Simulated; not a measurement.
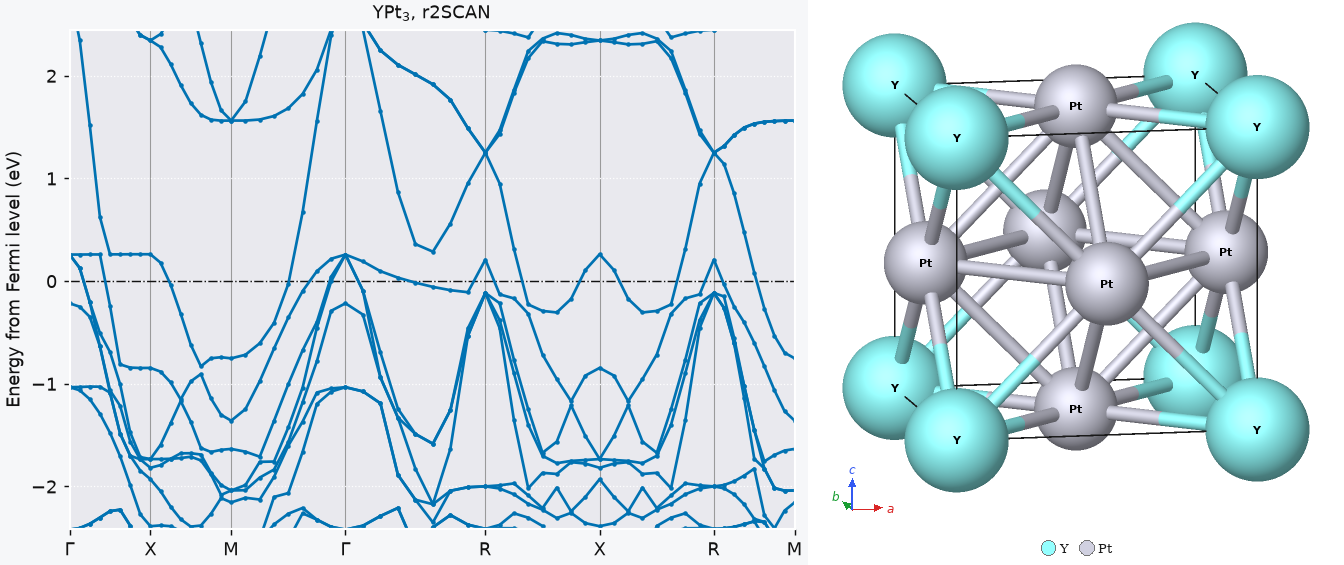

What does this figure show?

Band structure of YPt3, space group Pm-3m, 4 atoms in the cell, a structure borrowed from another compound, beside the structure. DFT with r2SCAN, PAW plane waves, no spin polarisation, 8×8×8 k mesh, 500 eV cutoff. Energies are counted from the Fermi level. The path runs straight from each named point to the next.

A metal: 4 bands cross the Fermi level along this path. Bands cross the Fermi level on every line of the path. At M the nearest levels lie 0.75 eV below and 1.56 eV above the Fermi level.

The structure was built from a prototype or by substitution, so it need not be a known phase. The cell is at −13 GPa in this functional. Spin-orbit coupling is left out, which matters for Pt.

Run time: the run behind this (4 atoms in its input) took 51 s of wall time on one thread (processor not recorded). The program was a development build.
